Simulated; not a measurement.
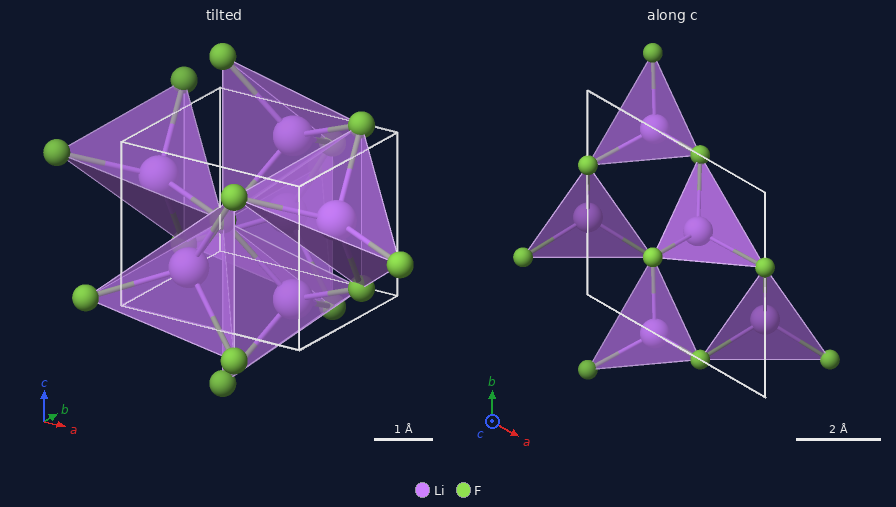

The image is a polyhedral drawing of a crystal, viewed slightly off an axis and along the c axis. Lines trace the edges of the conventional unit cell. A few atoms beyond the faces are included.

LiF, space group P3_121 (No. 152), a = 4.895 Å, b = 4.895 Å, c = 2.927 Å, α = 90.00°, β = 90.00°, γ = 120.00°. Starting structure: a structure type filled with these elements by a generator (whether the compound takes this form wasn't checked). Earlier steps of the study may have refined or changed the cell and positions. The program was used for an electronic-structure calculation on it.

This one geometry was computed with an electronic-structure code (DFT, plane waves, PAW) at three levels of theory: PBE, PBEsol and r2SCAN.

Q: Which level gives the highest pressure at this volume, and what does that say about its equilibrium volume?

A: Highest: PBE (0.0 GPa), which points to the largest equilibrium volume. Lowest, with the smallest volume: r2SCAN (-2.7 GPa). Levels within 0.5 GPa of each other can't be told apart.

Q: How does the band gap change with the level of theory?

A: PBEsol: a gap of 7.42 eV, direct; PBE: a gap of 7.57 eV, direct; r2SCAN: a gap of 8.31 eV, direct.

Q: Collect the results in a table.

A:
| level | cutoff (eV) | k-mesh of the run's cell | gap (eV) | pressure (GPa) |
| --- | --- | --- | --- | --- |
| PBE | 420 | 6×6×8 | 7.57 | 0.0 |
| PBEsol | 420 | 6×6×8 | 7.42 | -1.9 |
| r2SCAN | 500 | 6×6×8 | 8.31 | -2.7 |

Gaps are taken on the k-mesh or band path of each run.

Wall times with 6 atoms in the input: PBEsol single point, 63 s; PBE single point, 63 s; r2SCAN single point, 85 s. They ran on one thread of Arm Neoverse V2. Launch command: `dft run input.yaml --threads 1 --pin off --max-ram 2560MiB --backend cpu --events-out ev --progress --plain --runs-dir out`. The times give a sense of scale, and aren't a controlled comparison. The hosts were shared, and the program was a development build.
